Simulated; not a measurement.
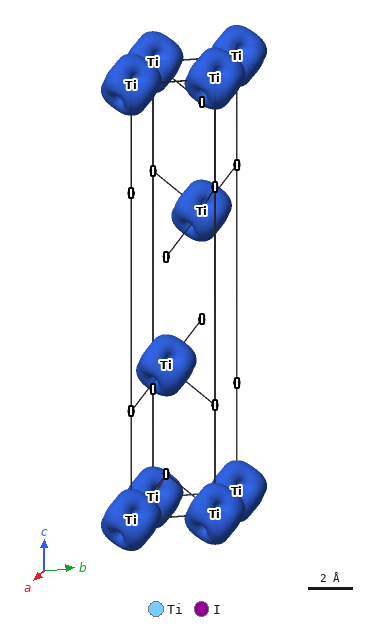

Figure. TiI2. Isosurface of the magnetisation density (up minus down) at +0.04 e/Å³ (blue), seen slightly off an axis. Sticks mark near contacts.

Space group R-3m; a structure generated by program, which may or may not match a known phase; spin-polarised.

Theory: DFT PBE+D3(BJ), scalar-relativistic, plane waves, PAW.

```
CELL_PARAMETERS angstrom
3.95196 0.00000 0.00000
-1.97598 3.42250 0.00000
0.00000 0.00000 20.53687
ATOMIC_POSITIONS crystal
Ti 0.00000 0.00000 0.00000
Ti 0.66667 0.33333 0.33333
Ti 0.33333 0.66667 0.66667
I 0.66667 0.33333 0.08374
I 0.33333 0.66667 0.41707
I 0.00000 0.00000 0.75040
I 0.00000 0.00000 0.24960
I 0.66667 0.33333 0.58293
I 0.33333 0.66667 0.91626
```

Q: Where is the spin, and how is it ordered?

A: The largest spin moments sit on Ti: +1.5 μB (×3) in one cell of 9 atoms: parallel main moments, as the calculation's own cell holds one site of this kind. The cell of the calculation (3 atoms) carries 2.0 μB of net spin moment.

Cost: the PBE+D3(BJ) cell relaxation behind this (3 atoms in its input) needed 15 min on one thread of Intel Xeon at 2.5 GHz (Skylake/Cascade Lake), with a peak memory of 0.98 GiB. The host was shared with other jobs. The program was a development build.
